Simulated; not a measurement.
## Electronic structure of SiNi3 in real space

The calculation's input:

```
crystal:
  lattice:
    - [-3.627527, 3.627617, 3.352364]
    - [3.627492, -3.627622, 3.352335]
    - [3.581827, 3.581923, -3.352369]
  atoms:
    - { symbol: Si, position: [0.0268119056, 0.4883753386, 0.5145809758] }
    - { symbol: Si, position: [0.4896255516, 0.0256570267, 0.5146719733] }
    - { symbol: Ni, position: [0.4967667503, 0.4955215021, 0.9916668614] }
    - { symbol: Si, position: [0.0168505291, 0.0156690074, 0.0319351387] }
    - { symbol: Ni, position: [0.5294380057, 0.7735877557, 0.7428004375] }
    - { symbol: Ni, position: [0.9698161348, 0.2139689111, 0.7428032823] }
    - { symbol: Ni, position: [0.00606532, 0.7515110312, 0.2524420762] }
    - { symbol: Ni, position: [0.5015210883, 0.2469840458, 0.2524379315] }
    - { symbol: Ni, position: [0.7748349501, 0.5282694702, 0.7428087714] }
    - { symbol: Ni, position: [0.2151345115, 0.968579051, 0.742804353] }
    - { symbol: Ni, position: [0.248252504, 0.5003430569, 0.2524340773] }
    - { symbol: Ni, position: [0.7526905182, 0.0047904462, 0.2524385682] }
    - { symbol: Si, position: [0.729744955, 0.728527461, 0.4576592658] }
    - { symbol: Ni, position: [0.2565758532, 0.2553755798, 0.5113529273] }
    - { symbol: Ni, position: [0.2603261388, 0.7414852127, 0.0011965415] }
    - { symbol: Ni, position: [0.7427204066, 0.2590986637, 0.0012184463] }
basis:
  ecutwfc: 420
kpoints:
  mp_grid: { grid: [7, 7, 7] }
hamiltonian:
  xc: pbe
scf:
  occupations: { method: gaussian, width: 0.1 }
  n_extra_bands: 8
output:
  forces: true
  stress: true
  eigenvalues: true
  populations: true
  dos:
    method: { smearing: { sigma: 0.1, scheme: gaussian } }
    projected: true
    de: 0.02
  write_density: true
  write_potential: true
  elf: true
  volumetric_format: npy
```

Command:

```sh
dft run input.yaml --threads 4 --pin off --max-ram 9216MiB --backend cpu --events-out ev --progress --plain --runs-dir out
```

Below, planes, directions and counts refer to the conventional cell (a = 6.70 Å, b = 10.26 Å, c = 10.13 Å, α = 90.00°, β = 90.00°, γ = 90.00°).

Space group Fmm2 (the run itself found P1); a generated structure, not necessarily the stable one; computed without spin polarisation.

The calculation used DFT PBE, scalar-relativistic, plane waves, PAW.

Core electrons are frozen (PAW), and the valence fields are smoothed inside the atomic spheres.

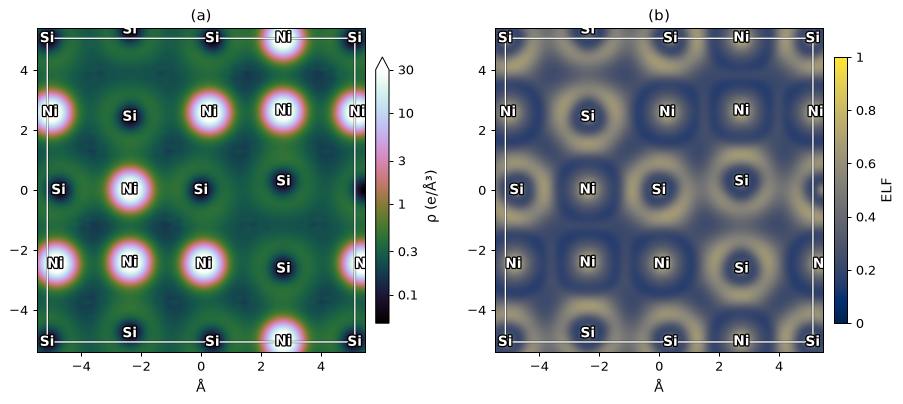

Figure 1. (a) valence pseudo-density; (b) ELF on the (100) plane of the conventional cell.

**Interpret the plot.**

The plane passes through Si and Ni nuclei. Si–Ni (2.37 Å): the density is about 0.42 e/Å³ at the midpoint; the ELF peaks at about 0.65 in the valence shell of Si, 0.9 Å from its nucleus, and is about 0.40 at the midpoint. Ni–Ni (2.43 Å): ρ at the midpoint is about 0.34 e/Å³; the ELF is about 0.20 at the midpoint; no localised pair shows between them. Si–Ni (2.43 Å): the density is about 0.4 e/Å³ at the midpoint; the ELF peaks at about 0.65 in the valence shell of Si, 0.9 Å from its nucleus, and is about 0.40 at the midpoint. Si–Ni (2.47 Å): the density is about 0.37 e/Å³ at the midpoint; the ELF peaks at about 0.65 in the valence shell of Si, 0.9 Å from its nucleus, and is about 0.40 at the midpoint. Ni–Ni (2.48 Å): the density is about 0.33 e/Å³ at the midpoint; the ELF is about 0.25 at the midpoint; no localised pair shows between them. Between the atoms the lowest density in this plane is 0.16 e/Å³. The features right at Ni lie inside the PAW spheres, where the map follows smoothed inner orbitals and isn't to be read closely.

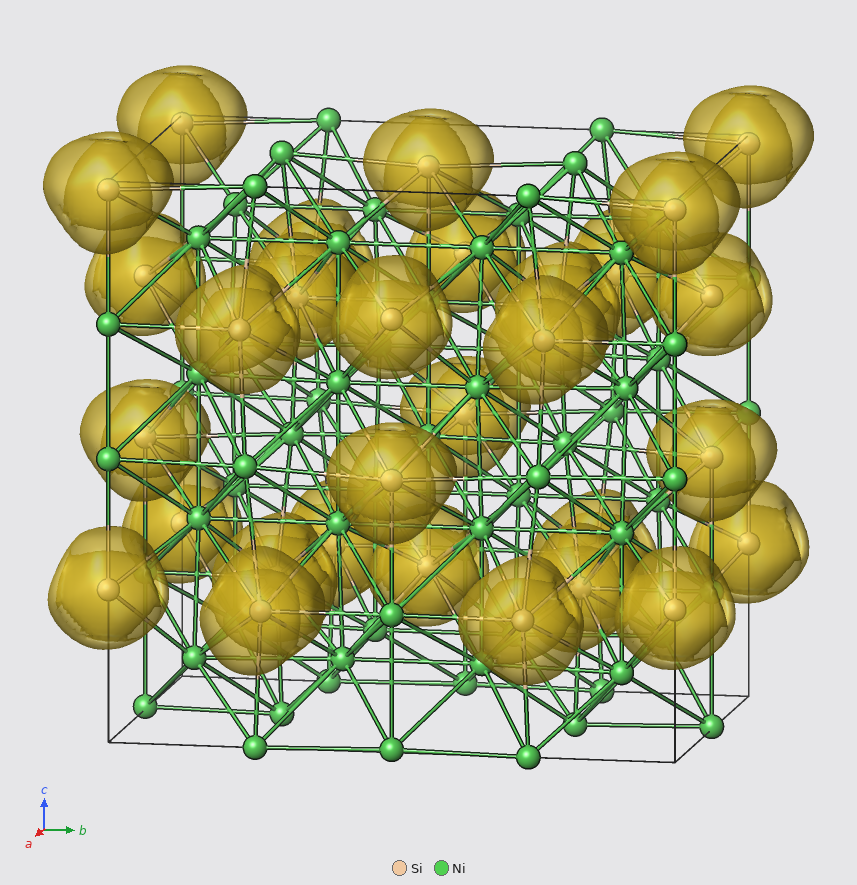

Figure 2. Isosurface of the electron localisation function at 0.55 (yellow), seen slightly off an axis. Core shells and regions of very low density are left out. Sticks mark near contacts.

**What do the ELF domains correspond to?**

The ELF exceeds this value in 16 regions wrapped around Si (the valence shell of each), counted in one cell of 64 atoms. Regions shared between cells count once.


Si–Ni (2.36 Å): the ELF peaks at about 0.65 in the valence shell of Si, 0.9 Å from its nucleus, and is about 0.45 at the midpoint. Ni–Ni (2.42 Å): the ELF is about 0.25 at the midpoint; no localised pair shows between them.

**Does the calculation make it a metal, or give it a gap?**

It is metallic or semimetallic at this level of theory: no gap opens.

Run time: the PBE single point behind this (16 atoms in its input) took 3.9 min (wall time) on 4 threads of Arm Neoverse V1, with a peak memory of 2.9 GiB. The host was shared with other jobs. The program was a development build.
